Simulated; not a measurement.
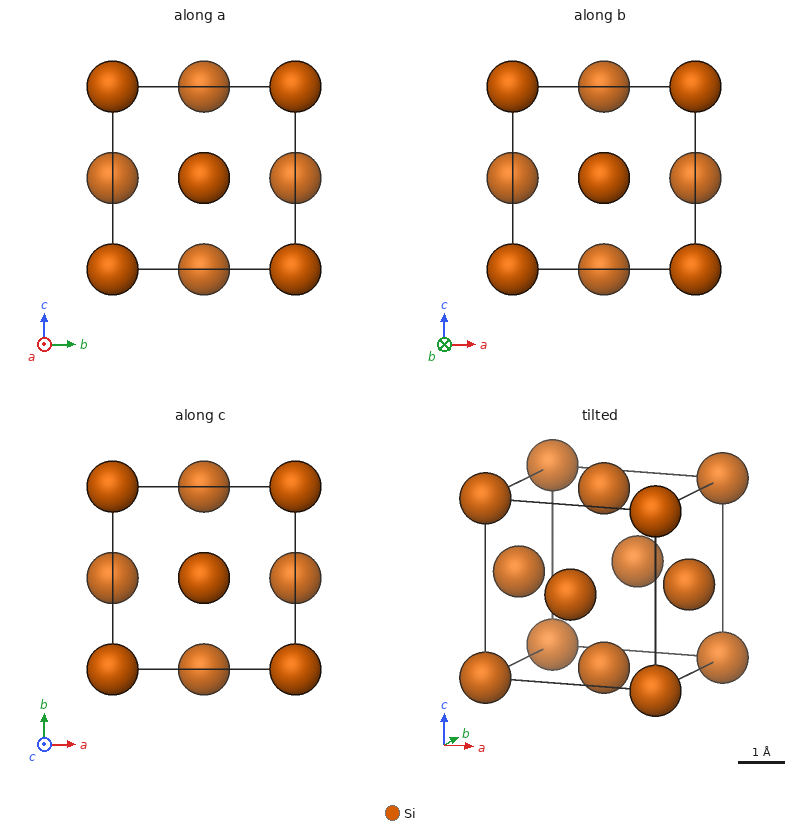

The crystal in a spheres-only representation, seen along the a axis, along the b axis, along the c axis and slightly off an axis. The wireframe shows the conventional unit cell.

Lattice parameters: a = 4.0498 Å, b = 4.0498 Å, c = 4.0498 Å, α = 90.000°, β = 90.000°, γ = 90.000°.

### From the views, write a CIF in P1 with every atom of the cell.

```cif
data_structure
_symmetry_space_group_name_H-M 'P 1'
_symmetry_Int_Tables_number 1
_cell_length_a 4.0498
_cell_length_b 4.0498
_cell_length_c 4.0498
_cell_angle_alpha 90.000
_cell_angle_beta 90.000
_cell_angle_gamma 90.000
_cell_volume 66.42
loop_
_atom_site_label
_atom_site_type_symbol
_atom_site_fract_x
_atom_site_fract_y
_atom_site_fract_z
_atom_site_occupancy
Si1 Si 0.0000 0.0000 0.0000 1
Si2 Si 0.0000 0.5000 0.5000 1
Si3 Si 0.5000 0.0000 0.5000 1
Si4 Si 0.5000 0.5000 0.0000 1
```

It goes back to a structure type filled with this element by a generator (whether the element takes this form wasn't checked). Earlier steps of the study may have refined or changed the cell and positions. The program was used for an electronic-structure calculation on it.

Timing: the run behind this took 1.8 s of wall time on 2 threads of Intel Xeon Platinum 8259CL (Skylake/Cascade Lake). The host was shared, and the program was a development build.
